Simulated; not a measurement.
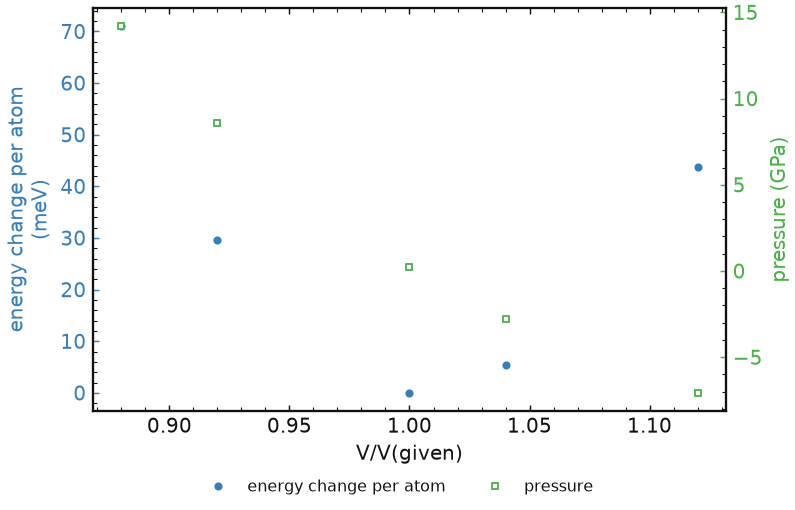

The picture above shows the energy change per atom and pressure against V/V(given) for Si, space group Fm-3m (No. 225).

Cell as given: a = 2.745 Å, b = 2.745 Å, c = 2.745 Å, α = 60.00°, β = 60.00°, γ = 60.00°; 1 atom.

How it was computed, with an electronic-structure code: plane-wave DFT, scalar-relativistic PAW made under PBE with cores redone for the functional, no dispersion; the given relaxed cell is scaled uniformly, energy at zero smearing counts from the unscaled cell, pressure at the given Fermi-Dirac smearing is positive in compression. Level: RPBE, no spin polarisation.

wave cutoff 420 eV; smearing width 0.1 eV; k mesh 16×16×16.

V(given) is 14.62 Å³/atom.

The points at V/V(given) 0.96 and 1.08 are left out of the plot. What values does the calculation give there?

```csv
V/V(given),energy change per atom (meV),pressure (GPa)
0.96,7.08,4.00
1.08,20.70,-5.19
```

Timing: 7 timed runs behind this (RPBE equation of state) needed 0.55 to 0.9 s of wall time each (median 0.69 s), on 2 threads (processor not recorded). The program was a development build.
